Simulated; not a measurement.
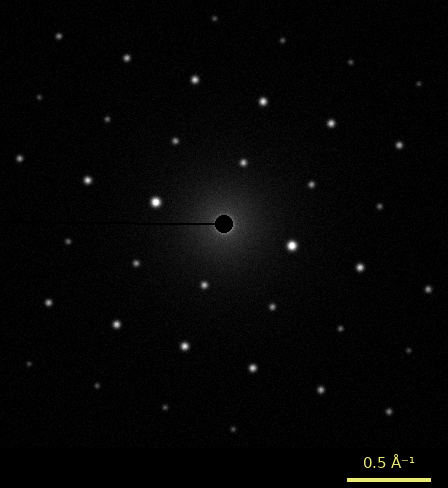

Simulated selected-area electron diffraction pattern (100 kV, kinematic approximation, thin crystal, B = 0.3 Å² for all atoms).

It belongs to W, space group P6/mmm (No. 191), a = 4.642 Å, c = 2.583 Å (hexagonal axes). Structure: the end point of a relaxation with the program, DFT, PBEsol, plane waves (420 eV) with PAW, scalar-relativistic; the starting structure was generated, so it need not be a known form of this composition.

```
atom  site  symmetry       x       y       z
   W    1a     6/mmm  0.0000  0.0000  0.0000
   W    2d      -6m2  0.3333  0.6667  0.5000
```

Which low-index zone axis gives this pattern?

Answer. The spots form a rectangular net whose two shortest vectors correspond to d = 2.58 Å and 2.32 Å, 90.0° apart. They index as 0 0 1 and 1 -2 0, so the zone axis is [210] (or an equivalent direction of <210>).

List the strongest reflections.

Answer. Strongest reflections with d > 0.80 Å, one of each family (|F|² from tabulated Gaussian fits of the electron scattering factors, times a small damping for the curvature of the Ewald sphere):

```
   hkl  d (Å)  I (strongest = 100)
1 -2 0  2.321                  100
 0 0 2  1.292                   33
2 -4 0  1.160                   25
1 -2 2  1.129                   24
 0 0 1  2.583                   13
2 -4 2  0.863                   11
```

The PBEsol relaxation behind this (3 atoms in its input) took 12 s of wall time on 2 threads of Intel Xeon Platinum 8488C (Sapphire Rapids). The host was shared, and the program was a development build.
